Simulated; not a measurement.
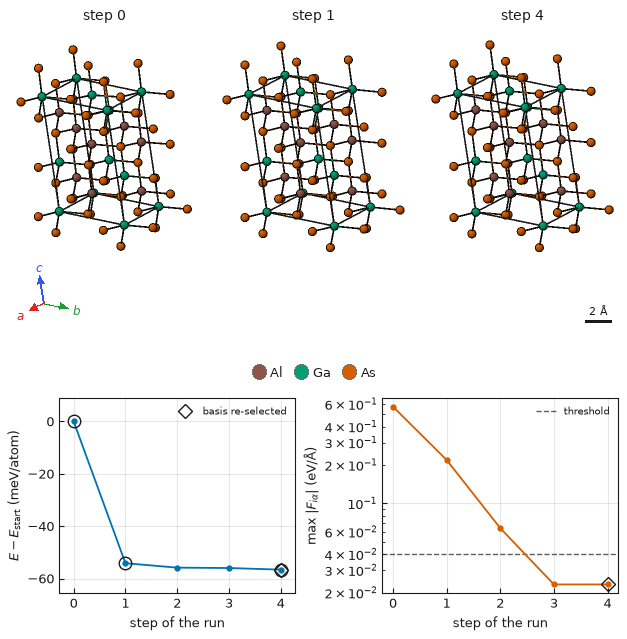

Frames of a relaxation of solid AlGaAs2 (a generated structure, set up in P1) (coarse preliminary run), marked on the history of the run. The picture is a ball-and-stick view of the cell of the calculation, seen slightly off an axis.

Case: elements placed on the zinc blende lattice with unlike neighbours.

Computed with an electronic-structure code, DFT PBE, scalar-relativistic, plane waves, PAW. (plane-wave cutoff 420 eV; k-point mesh 2 × 2 × 2; occupations gaussian; smearing width 0.1 eV; mesh shifted by (0.5, 0.5, 0.5); no spin polarisation; cell and atoms relaxed; force threshold 0.04 eV/Å; at most 50 steps)

What happens along the run?

Answer. The energy falls by 56.6 meV per atom in 3 accepted moves (4 points after the start). Largest force component: 0.57 eV/Å at the start, 0.023 eV/Å at the end. The pressure goes from 7.97 to 0.01 GPa. The SCF was repeated once at an unchanged geometry on a basis and grid sized afresh for the cell, which shifted the energy by 0.6 meV per atom at most. An As atom moves most relative to the cell: 0.053 Å along [3 −1 0]. By element the largest moves are As 0.053 Å, Ga 0.048 Å, Al 0.040 Å. The volume changes by +10.4 %, with a 6.802 → 7.018 Å (+3.2 %), b 6.802 → 7.014 Å (+3.1 %), c 10.391 → 10.734 Å (+3.3 %), α 83.7° → 83.9°, γ 70.5° → 71.3°. Among the contacts that change: As–Ga 2.371 → 2.499 Å, As–Ga 2.359 → 2.487 Å, Al–As 2.361 → 2.478 Å, Al–As 2.381 → 2.487 Å. Among the angles between lasting bonds that change: As–Al–As 111.6° → 108.9°, Al–As–Ga 111.5° → 109.1°, Al–As–Al 108.2° → 110.6°. The space group stays P1 (No. 1). Cost: 58 s on 4 threads of Arm Neoverse V2, with other jobs on the host, peak memory 1.4 GiB. From step 0 to 1: an As atom moves most (0.05 Å), volume +8.7 %, energy −54.1 meV per atom. From step 1 to 4: a Ga atom moves most (0.03 Å), volume +1.5 %, energy −2.5 meV per atom.
